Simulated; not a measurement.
The calculation's input:

```
crystal:
  lattice:
    - [4.8273815675, 0.0, 0.0]
    - [0.0, 4.8273815675, 0.0]
    - [0.0, 0.0, 2.7514088358]
  atoms:
    - { symbol: W, position: [0.0, 0.0, 0.0], spin: 2.0 }
    - { symbol: W, position: [0.5, 0.5, 0.5], spin: 2.0 }
    - { symbol: O, position: [0.2828974487, 0.2828974487, 0.0] }
    - { symbol: O, position: [0.2171025513, 0.7828974487, 0.5] }
    - { symbol: O, position: [0.7171025513, 0.7171025513, 0.0] }
    - { symbol: O, position: [0.7828974487, 0.2171025513, 0.5] }
magnetization:
  spin_polarized: true
kpoints:
  mp_grid: { grid: [10, 10, 17] }
scf:
  occupations: { method: fermi_dirac, width: 0.05 }
hamiltonian:
  xc: pbe
  pseudopotentials: { kind: paw }
output:
  forces: true
  stress: true
  populations: true
  efg: { quadrupole_moments_barn: { O: -0.02558 }, contact_densities: true }
  write_density: true
  write_potential: true
  elf: true
  volumetric_format: npy
relax:
  f_tol: 0.02
  max_steps: 60
```

Launched as:

```sh
dft run input.yaml --threads 1 --pin off --max-ram 3072MiB --backend cpu --events-out ev --progress --plain --runs-dir out
```

Below, planes, directions and counts refer to the conventional cell (a = 4.83 Å, b = 4.83 Å, c = 2.75 Å, α = 90.00°, β = 90.00°, γ = 90.00°).

The fields are those of the relaxed geometry.

Space group P4₂/mnm; computed pressure about 18 GPa in this cell; the program warned that a starting moment wasn't kept; spin-polarised, but the moments vanished.

All numbers below come from DFT, PBE, plane-wave PAW, default files, scalar-relativistic.

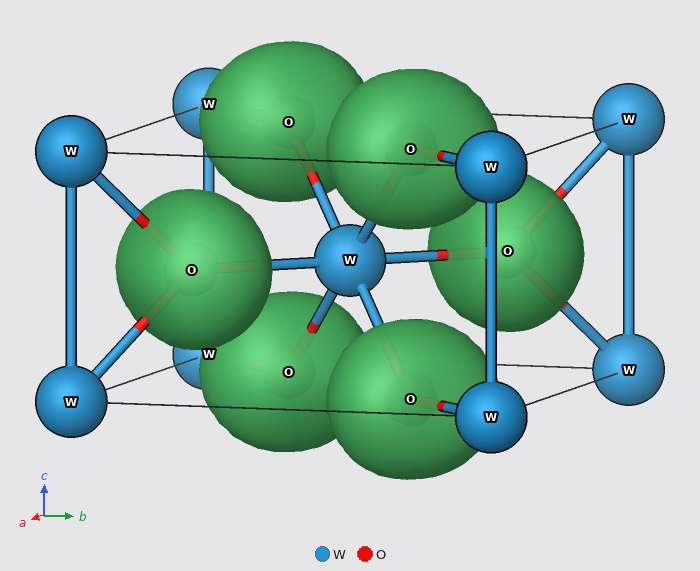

WO$_{2}$. Isosurface of the electron localisation function at 0.6 (green), seen slightly off an axis. Core shells and regions of very low density are left out. Sticks mark near contacts.

Core electrons are frozen (PAW), and the valence fields are smoothed inside the atomic spheres.

Where are the electrons localised?

At this value the surface marks out four regions wrapped around O (the valence shell of each), counted in one cell of 6 atoms. Regions shared between cells count once.

Values along the shortest contacts:
W–O (1.93 Å): the ELF peaks at about 0.85 in the valence shell of O, 0.6 Å from its nucleus, and drops to about 0.20 between the two atoms. W–W (2.75 Å): the ELF is about 0.35 at the midpoint.

Does the calculation make it a metal, or give it a gap?

It has no gap at the Fermi level in this calculation; for some compounds with open d or f shells that is a failure of the functional, or of the magnetic order tried, and not a property.

Cost: the run behind this (6 atoms in its input) needed 56 s (wall time) on one thread of Intel Xeon 6975P-C (Granite Rapids), with a peak memory of 1 GiB. The host was shared, and the program was a development build.
